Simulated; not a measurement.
**MgZnO$_{2}$: Wannier-function calculation**

MgZnO$_{2}$ (4 atoms in the cell), computed with maximally localised Wannier functions of r2SCAN bands, plane waves, PAW, no spin polarisation.

The structure was built on a prototype by a generator; it need not be a known phase. The geometry comes from this level: r2SCAN. It belongs to a series of runs on one base structure; here: anion p. Figures and captions count atoms from 1; the log counts them from 0 in places.

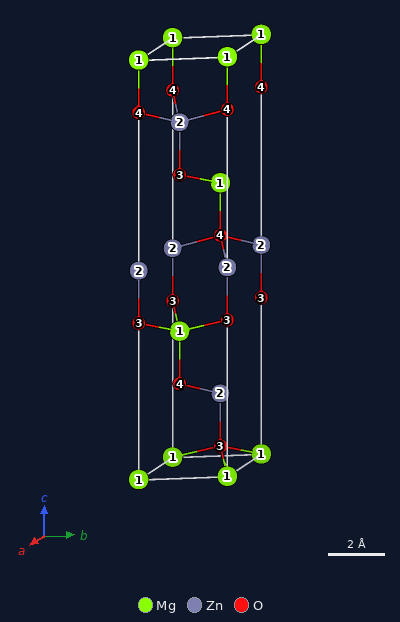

**Figure 1.** The structure as given in the input (ball-and-stick view of the cell 3 times as large as that of the calculation, set on its symmetry axes, seen slightly off an axis; atoms are numbered from 1 in the order of the input). An atom can appear more than once, as a periodic image.

Results in brief:

```csv
quantity,value
outcome,converged
space group (tolerance 0.01 Å),R3m (160)
electrons treated,34
free energy,−6392.9796 eV
total spread of the Wannier functions,9.728 Å²
Fermi energy,6.015 eV
gap on the k-point mesh,2.22 eV
hardware,"4 threads of Intel Xeon (Sapphire Rapids), 16 GiB of memory available, shared host"
wall time,4.9 s (CPU time 18 s)
peak memory,0.58 GiB
```

The input:
```yaml
crystal:
  lattice:
    - [1.6137571178, 0.9317031063, 5.2363915754]
    - [-1.6137571178, 0.9317031063, 5.2363915754]
    - [0.0, -1.8634062127, 5.2363915754]
  atoms:
    - { symbol: Mg, position: [1.0012440452, 0.0012440452, 0.0012440452] }
    - { symbol: Zn, position: [0.4992153592, 0.4992153592, 0.4992153592] }
    - { symbol: O, position: [0.3738385717, 0.3738385717, 0.3738385717] }
    - { symbol: O, position: [0.8757020239, 0.8757020239, 0.8757020239] }
kpoints:
  mp_grid: { grid: [8, 8, 8] }
  band_path:
    path:
      - [[0.0, 0.0, 0.0], [-0.5, -0.5, -0.5], [-0.5, -0.1877723587066, -0.8122276412934]]
      - [[-0.1877723587066, 0.1877723587066, -0.5], [5.700377700641e-16, 4.993587771427e-16, -0.5], [0.0, 0.0, 0.0], [6.39047715192e-16, 0.3438861793533, -0.3438861793533]]
      - [[-0.3438861793533, 4.877411855165e-16, -0.6561138206467], [-0.5, 2.914706123111e-16, -0.5], [0.0, 0.0, 0.0]]
    npoints: 10
hamiltonian:
  xc: r2scan
scf:
  occupations: { method: fixed }
  n_extra_bands: 6
output:
  forces: false
  stress: false
  eigenvalues: true
  wannier:
    kmesh: [6, 6, 6]
    projections: [{ species: O, l: p, shell: 2 }]
    minimise: true
    write_hr: true
    conv_tol: 1.0e-08
    max_iter: 3000
  write_density: true
  write_potential: true
  elf: true
  volumetric_format: npy
```

File wannier.win:
```
! dft wannier90 interface
! projections by site (counted from 0) and shell: 2 2P, 3 2P
! states of the run's bands (counted from 1): combinations of 7-17
! their least projectability: 0.7525
num_bands = 6
num_wann  = 6
num_iter  = 2000
conv_tol = 1e-8
conv_window = 5
guiding_centres = true
ws_search_size = 3 2 2
write_hr = true

begin unit_cell_cart
Ang
       1.6137571177695407       0.9317031063342526       5.2363915754029655
      -1.6137571177695407       0.9317031063342526       5.2363915754029655
                      0.0      -1.8634062127185047        5.236391575394069
end unit_cell_cart

begin atoms_frac
Mg              1.0012440452             0.0012440452             0.0012440452
Zn              0.4992153592             0.4992153592             0.4992153592
O               0.3738385717             0.3738385717             0.3738385717
O               0.8757020239             0.8757020239             0.8757020239
end atoms_frac

mp_grid = 6 6 6
```

Launch command:
```bash
dft run input.yaml --threads 4 --pin off --max-ram 3686MiB --backend cpu --events-out ev --progress --plain --runs-dir out
```

What the program printed:
```
basis.fft_grid_basis auto: the FFT boxes are laid along the combinations [[1, -1, 0], [0, 1, 0], [0, -1, 1]] of the cell's own vectors, 3.228, 5.558 and 3.228 Å long. The dense box has 24×45×24 points. Along the cell's own vectors, as sized, it would have 45×45×45, 3.52 times as many. Of the 6 symmetry operations that the crystal satisfies within crystal.symmetry.tolerance (time reversal apart; of a slab, those that keep its plane) the dense box along the cell's own vectors carries 6, and the one as laid loses 4 of those. basis.fft_grid_basis: typed keeps the cell's own vectors: state it where this run's energies or levels are differenced outside the engine with another run's, or held beside a run that keeps those vectors. Those combinations have planes normal to reciprocal vector 3, as the cell's own vectors have. Each planar average written beside output.write_density, output.write_potential has a row for each plane of the box: 24. The volumetric files lie along those combinations, not along the cell's own vectors: a cube or XSF file states them, and fields.json those of NumPy files.
scf.n_extra_bands = 6 over 17 filled bands (N_el = 34.0): the run solves 23 bands
Engine: dft, x86_64-unknown-linux-gnu
Pseudopotentials: kind: paw
Pseudopotential: Mg, paw, valence charge 10, recommended cutoff 500 eV (meta_gga), Mg.paw
Pseudopotential: Zn, paw, valence charge 12, recommended cutoff 500 eV (meta_gga), Zn.paw
Pseudopotential: O, paw, valence charge 6, recommended cutoff 500 eV (meta_gga), O.paw
Functional definition: r2SCAN
  parameter k0 = 0.174
  parameter k1 = 0.065
  parameter a1 = 4.9479
  exchange = r2scan_x(k0 = k0, k1 = k1, a1 = a1)
  correlation = r2scan_c
Crystal: 4 atoms, lattice volume = 47.239 Å³
Basis set: ecut = 500 eV, 1207 PW (Γ), FFT grids on a1−a2, a2, −a2+a3, exchange–correlation on 96×180×96 points (64 copies of the dense FFT grid, shifted against one another)
Bands: 23, of which v1, the nominal top of the filled ones, is band 17 counted from 1 (16 counted from 0)
Symmetry: 6 space group operations
Space group: R3m (ITA 160), of the structure as read, at distance tolerance 3.6e-5 Å
k-points: 65 of 512 (time reversal used)
Non-local potential: Mg, projectors of the file, l = 0: 3, l = 1: 2, l = 2: 1
Non-local potential: Zn, projectors of the file, l = 0: 2, l = 1: 2, l = 2: 3, l = 3: 1
Non-local potential: O, projectors of the file, l = 0: 2, l = 1: 2, l = 2: 1
PAW form: soft (Blöchl's): semilocal exchange-correlation on the pseudo side does not see the compensation charge
PAW frozen core: Mg, regenerated for the run's functional (the file was generated under x = pbe(κ = 0.804, μ = 0.2195149727645171), c = pbe(β = 0.06672455060314922))
PAW frozen core: Zn, regenerated for the run's functional (the file was generated under x = pbe(κ = 0.804, μ = 0.2195149727645171), c = pbe(β = 0.06672455060314922))
PAW frozen core: O, regenerated for the run's functional (the file was generated under x = pbe(κ = 0.804, μ = 0.2195149727645171), c = pbe(β = 0.06672455060314922))
PAW one-centre angular grid: Mg, 302 points (default); XC on 224 Gauss nodes
PAW one-centre angular grid: Zn, 590 points (default); XC on 261 of its mesh's 2673 points in the sphere
PAW one-centre angular grid: O, 302 points (default); XC on 160 Gauss nodes
Initial density: superposition of atomic densities (neutral atoms: chi_scale 0, normalization atom), corrected by the library's trained network
Initial wavefunctions: pseudopotential atomic-orbital guess
Functional: x = r2scan, c = r2scan; τ floored in thin density (d = 2e-4 eV/Å³)
SCF iter   1: F=—  HF=-6392.918735 eV  |F-HF|=—  |Δ(HF+E_count)|=         —  Δρ=1.54e-2  dr2=5.57e-2  dr2_τ=1.17e-1  ethr=1.77e-3  ⟨swp⟩=4.9  Hψ=6377  notcnv=0  defer=259
preconditioner: auto → none  [insulator: Δε(μ)=2.360 eV  Ē_g=15.956 eV  n_scr=16 (ndim 8)  ℏωp=27.5 eV  f_vac=0.014  ε∞_Penn≈4.0]
SCF iter   2: F=—  HF=-6392.982122 eV  |F-HF|=—  |Δ(HF+E_count)|=   6.34e-2  Δρ=4.27e-3  dr2=5.14e-3  dr2_τ=6.04e-4  ethr=1.64e-4  ⟨swp⟩=2.9  Hψ=3080  notcnv=0  defer=257
SCF iter   3: F=—  HF=-6392.979615 eV  |F-HF|=—  |Δ(HF+E_count)|=   2.51e-3  Δρ=3.35e-3  dr2=1.99e-3  dr2_τ=1.15e-4  ethr=1.51e-5  ⟨swp⟩=2.5  Hψ=2286  notcnv=0  defer=260
SCF iter   4: F=—  HF=-6392.979653 eV  |F-HF|=—  |Δ(HF+E_count)|=   3.76e-5  Δρ=1.19e-3  dr2=5.42e-4  dr2_τ=4.27e-5  ethr=5.86e-6  ⟨swp⟩=2.8  Hψ=2598  notcnv=0  defer=260
SCF iter   5: F=—  HF=-6392.979569 eV  |F-HF|=—  |Δ(HF+E_count)|=   8.34e-5  Δρ=2.49e-4  dr2=1.65e-5  dr2_τ=3.22e-6  ethr=1.59e-6  ⟨swp⟩=2.2  Hψ=2129  notcnv=0  defer=259
SCF iter   6: F=—  HF=-6392.979568 eV  |F-HF|=—  |Δ(HF+E_count)|=   1.17e-6  Δρ=5.96e-5  dr2=1.12e-6  dr2_τ=7.83e-8  ethr=4.85e-8  ⟨swp⟩=2.6  Hψ=2333  notcnv=0  defer=87
SCF iter   7: F=—  HF=-6392.979568 eV  |F-HF|=—  |Δ(HF+E_count)|=   1.45e-7  Δρ=3.64e-5  dr2=4.04e-7  dr2_τ=5.60e-8  ethr=3.29e-9  ⟨swp⟩=2.0  Hψ=2162  notcnv=0  defer=87
SCF iter   8: F=-6392.979568 eV  HF=-6392.979568 eV  |F-HF|=1.15e-8  |Δ(HF+E_count)|=   6.16e-8  Δρ=8.44e-6  dr2=2.10e-8  dr2_τ=3.65e-9  ethr=2.94e-10  ⟨swp⟩=6.9  Hψ=6353  notcnv=0
SCF 1 converged in 8 iterations: F = -6392.979568 eV  dr2 = 2.10e-8
  greatest PAW one-centre occupation: 1.000 electrons in one spin orbital (limit 2), on the Mg atom at site 0 (counted from 0), in its partial waves of l = 0
```

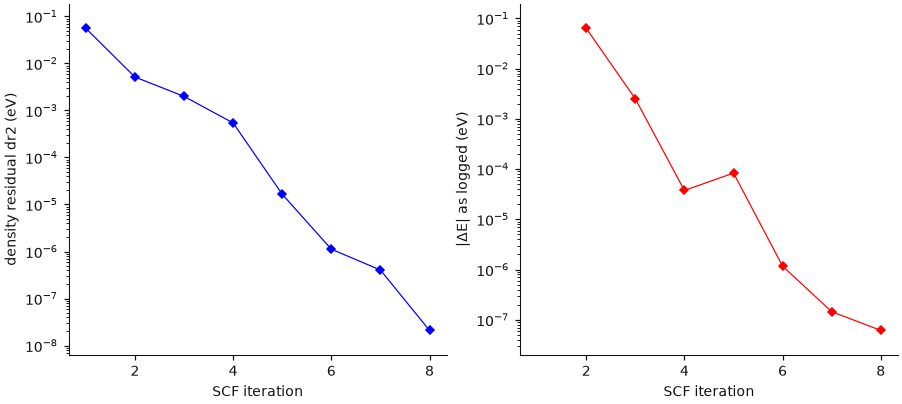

**Figure 2.** Convergence of the self-consistent field: density residual dr2 and size of the energy change against the SCF iteration. The residual falls at every step.

```
NSCF: frozen V_eff on 73 k-points
NSCF: frozen V_eff on 34 k-points
the Wannier pass solved 34 of the 216 points of its mesh, and has the states at the others by symmetry: states obtained by the crystal's operations at points that were solved too leave a residual of 2.24e-13 eV (read by the count's bands and the next), within 5.56e-6 eV
SCF converged after 8 iterations
Free energy (F): -6392.979568 eV
Harris-Foulkes:  -6392.979568 eV  (|F-HF|=1.15e-8)
Internal energy: -6392.979568 eV  (E = F + TS)
E sigma→0 (E₀):  -6392.979568 eV
Fermi energy:    6.015234 eV
--- Per-component energies (eV) ---
  E_band       = -330.628344
  E_kinetic    = 561.319493
  E_local      = -3877.757765  (includes V_loc(G=0)·N_el)
  E_nonlocal   = 813.604697
  E_hartree    = 1495.848121
  E_xc         = -298.858546
  E_vxc        = -306.082201  (∫ρ·V_xc dr)
  E_paw        = -2469.724625  (= ΣΔE_a)
  E_vpaw       = -532.803942  (= ΣTr[D̂ρ^β])
  E_aug_tail   = 0.001884  (compensation charges beyond the density's cutoff)
  E_vtau       = 19.394730  (kinetic-family band-sum trace: ∫τ·v_τ [+ j·A + Jᵃ·Aᵃ] dr)
  E_ewald      = -2617.140119
  E_core_change = -0.272709  (= ΣΔE_core)
  E_smearing   = -0.000000  (= −TS)
  E_closure    = -0.000000  (closes the sum)
  Σ components = -6392.979568   (vs F -6392.979568, Δ=0.00e0)
--- Band table (eV; the first three rows and the last of 65) ---
  k-point 0: bands = ["-69.1726", "-34.2998", "-34.2741", "-34.2741", "-12.3822", "-11.6358", "0.7118", "0.7118", "0.9617", "1.4570", "1.7557", "1.7557", "4.6803", "4.6803", "5.7433", "6.0152", "6.0152", "8.2312", "13.7594", "15.1966", "20.0282", "20.0282", "21.9689"]
  k-point 1: bands = ["-69.1723", "-34.2993", "-34.2792", "-34.2752", "-12.2977", "-11.5995", "0.6682", "0.7706", "1.0351", "1.4732", "1.7527", "1.8452", "4.3022", "4.6246", "5.2994", "5.6675", "5.8615", "9.1007", "14.2716", "15.0336", "18.9923", "20.2088", "21.2225"]
  k-point 2: bands = ["-69.1716", "-34.2985", "-34.2910", "-34.2780", "-12.0813", "-11.5172", "0.5933", "0.9107", "1.1848", "1.4524", "1.7662", "2.1787", "3.5806", "4.1973", "4.4828", "5.3631", "5.4927", "10.6423", "14.3818", "15.6028", "17.6343", "19.7833", "20.5412"]
  k-point 64: bands = ["-69.1726", "-34.2999", "-34.2741", "-34.2741", "-12.1669", "-11.8741", "0.6032", "0.7102", "0.7102", "1.7660", "1.7660", "2.3042", "4.5686", "4.6907", "4.6907", "5.9748", "5.9748", "10.2695", "11.4665", "18.2901", "18.4461", "20.7869", "20.7869"]
Wannier search: line search 1 of at most 3000: gauge-dependent spread (as the search counts it) 0.2303344 Å², largest recent change 6.2e-2 Å² and fall left 6.5e-5 Å² against conv_tol 1.0e-8 Å², 0 stops escaped
```

File rho_z.tsv:
```
# z_ang	rho[e/angstrom^3]
# format = dft-planar-average/11
# lattice	1.613757118	0.931703106	5.236391575
# lattice	-1.613757118	0.931703106	5.236391575
# lattice	0.000000000	-1.863406213	5.236391575
# sites	4
# site	12	1.613757118	0.931703106	5.255934499
# site	30	0.000000000	-0.000000000	7.842261304
# site	8	0.000000000	-0.000000000	5.872695442
# site	8	0.000000000	-0.000000000	13.756556102
0.000000	1.076382e0
0.231586	9.502016e-1
0.463172	7.366126e-1
0.694758	5.266985e-1
0.926344	3.955154e-1
1.157930	3.682528e-1
1.389516	4.207365e-1
1.621102	5.143323e-1
1.852688	6.344133e-1
2.084274	7.966091e-1
2.315860	1.005814e0
2.547446	1.193544e0
2.779032	1.231467e0
3.010618	1.063402e0
3.242204	7.868175e-1
3.473790	5.485974e-1
3.705376	4.174940e-1
3.936962	3.830960e-1
4.168548	4.107312e-1
4.400134	4.793061e-1
4.631720	5.908839e-1
4.863306	7.501145e-1
5.094892	9.300966e-1
5.326478	1.062810e0
```

File v_z.tsv:
```
# z_ang	v_es[eV]	v_tot[eV]
# format = dft-planar-average/11
# xc	r2scan
# density_cutoff_ev	2000
# datasets	Mg=:simpson_from_first_knot:soft:shift=0	Zn=:simpson_from_first_knot:soft:shift=0	O=:simpson_from_first_knot:soft:shift=0
# lattice	1.613757118	0.931703106	5.236391575
# lattice	-1.613757118	0.931703106	5.236391575
# lattice	0.000000000	-1.863406213	5.236391575
# sites	4
# site	12	1.613757118	0.931703106	5.255934499
# site	30	0.000000000	-0.000000000	7.842261304
# site	8	0.000000000	-0.000000000	5.872695442
# site	8	0.000000000	-0.000000000	13.756556102
0.000000	1.402644e0	-8.794672e0
0.231586	2.289062e0	-7.779156e0
0.463172	3.560582e0	-6.404962e0
0.694758	4.722697e0	-5.154397e0
0.926344	5.062674e0	-4.746942e0
1.157930	4.724166e0	-5.134779e0
1.389516	4.026012e0	-6.069830e0
1.621102	3.137062e0	-7.356224e0
1.852688	2.315250e0	-8.598423e0
2.084274	1.766212e0	-9.523971e0
2.315860	1.599139e0	-9.937707e0
2.547446	1.817829e0	-9.814943e0
2.779032	2.358741e0	-9.223389e0
3.010618	3.118433e0	-8.240377e0
3.242204	4.034826e0	-7.041128e0
3.473790	4.725292e0	-6.015079e0
3.705376	4.742999e0	-5.645512e0
3.936962	4.430518e0	-5.711120e0
4.168548	4.024866e0	-5.986031e0
4.400134	3.433421e0	-6.574008e0
4.631720	2.643477e0	-7.447122e0
4.863306	1.774989e0	-8.413128e0
5.094892	1.136860e0	-9.106025e0
5.326478	9.963133e-1	-9.256636e0
```

File wannier.spreads.toml:
```
omega_i_ang2 = 9.508904524565565
omega_d_ang2 = 0.02319401633764413
omega_od_ang2 = 0.19564350691317944
omega_total_ang2 = 9.727742047816388
least_projectability = 0.7524749006857365
b_vectors_match_mmn = true
n_iter = 24
converged = true
rejected_fitted_steps = 0

[[wannier]]
r = [0.0000029872085308101516, -0.00703841451661141, 5.970736516653711]
spread = 1.3032872632170438

[[wannier]]
r = [-0.00000304636266756691, 0.0069596157296227855, 5.970740421820576]
spread = 1.3032922567999137

[[wannier]]
r = [-0.000000031109675693174783, -0.12268711721890652, 13.665347670494697]
spread = 1.7660817811441518

[[wannier]]
r = [-0.10624794571940428, 0.06134010169523349, 13.665348269901207]
spread = 1.766082139945695

[[wannier]]
r = [0.10624797719463017, 0.06134020215012184, 13.665348200853922]
spread = 1.7660827170033713

[[wannier]]
r = [0.00000009849323908739632, 0.00012470057781574409, 6.15213614248313]
spread = 1.8229158897046176

[[curvature_check]]
after_line_search = 11
omega_tilde_before_ang2 = 0.22822636787516565
krylov_steps = 26
lowest_ritz_value_ang2 = -0.030438099365260117
residual_ang2 = 3.1791426151186926e-18
settled = true
first_negative_step = 4
curvature_along_ang2 = -0.030438095646207135
angle_rad = 0.5891237920951182
omega_tilde_after_ang2 = 0.2234198786752668
outcome = "escaped"

[[curvature_check]]
after_line_search = 24
omega_tilde_before_ang2 = 0.21883752325082356
krylov_steps = 25
lowest_ritz_value_ang2 = -1.031008136210055e-7
residual_ang2 = 1.7291081588294572e-16
settled = true
first_negative_step = 9
curvature_along_ang2 = -1.0310081362100548e-7
angle_rad = 0.0
omega_tilde_lowest_ang2 = 0.21883752325082356
outcome = "no-descent"
```

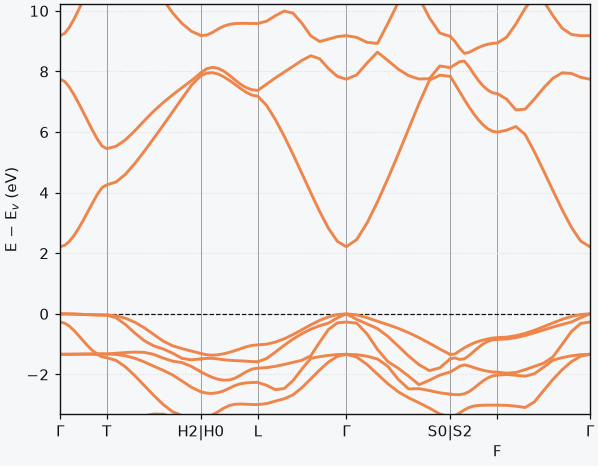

**Figure 3.** Band structure along Γ–T–H2|H0–L–Γ–S0|S2–F–Γ, with energies from the valence-band top. There is a gap of 2.22 eV on this path, direct, at Γ.

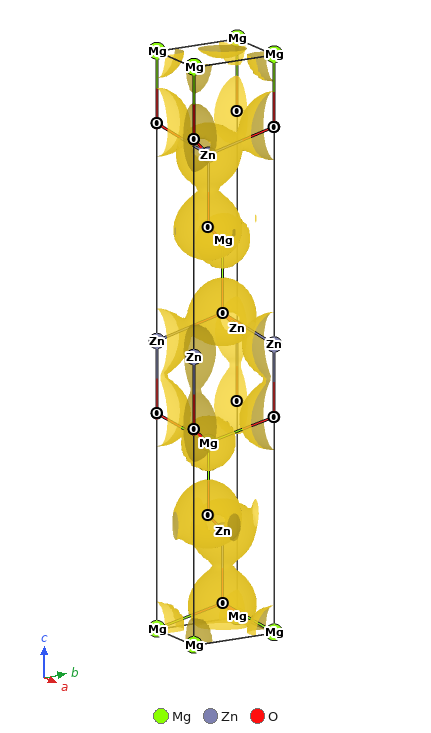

**Figure 4.** Isosurface of the valence pseudo-density at 0.5 e/Å³ (yellow), seen slightly off an axis. Sticks mark near contacts. The outline is the cell set on symmetry axes. At this value the density is joined into sheets; it holds about 85 % of the electrons treated as valence (semicore included). It is pinched off along the Mg–O (1.96 Å) contacts. On the grid the lowest density along these lines, outside the cores, is 0.38 e/Å³ (Mg–O, 1.96 Å) and 0.59 e/Å³ (Zn–O, 1.97 Å). In a PAW calculation such maps are meaningful between the atoms, not at the nuclei.

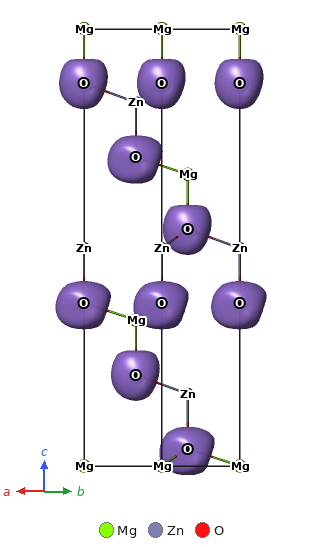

**Figure 5.** Isosurface of the ELF at 0.65 (purple), seen along [110]. Core shells and regions of very low density are left out. Sticks mark near contacts. The outline is the cell set on symmetry axes. Along the contacts the grid gives the following. Mg–O (1.96 Å): the ELF is about 0.35 at the midpoint. Zn–O (1.97 Å): the ELF is about 0.25 at the midpoint.

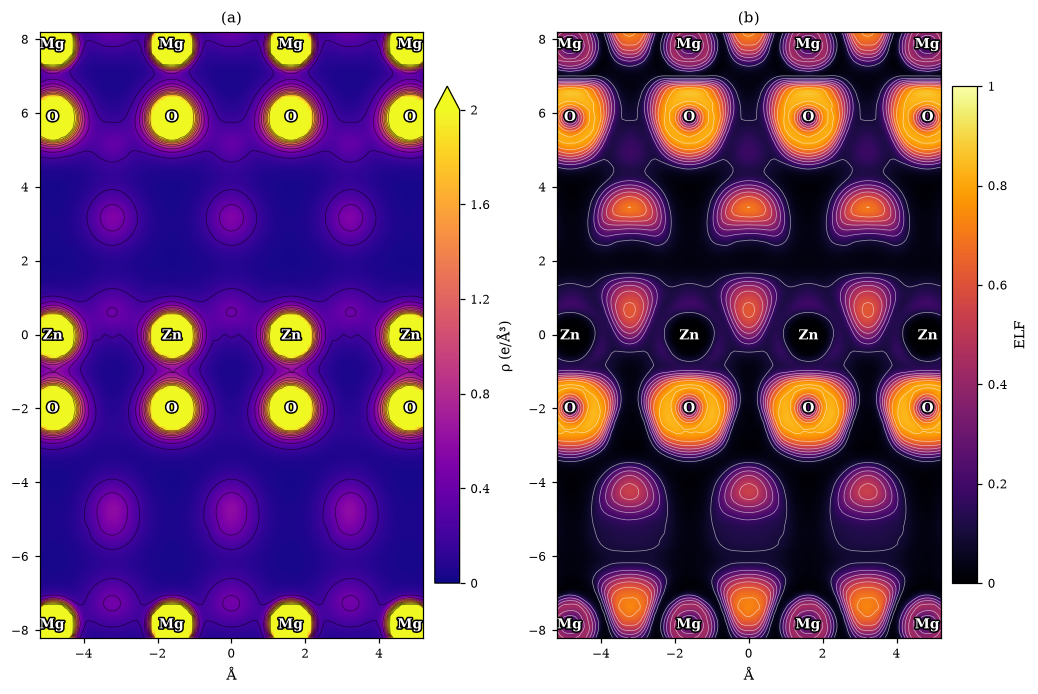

**Figure 6.** (a) valence electron density; (b) ELF on the (010) plane of the conventional cell. Mg–O (1.97 Å): ρ at the midpoint is about 0.45 e/Å³; the ELF is about 0.40 at the midpoint. Zn–O (1.97 Å): ρ at the midpoint is about 0.6 e/Å³; the ELF is about 0.25 at the midpoint. Away from the nuclei the density in this plane falls to 0.03 e/Å³ at its lowest.
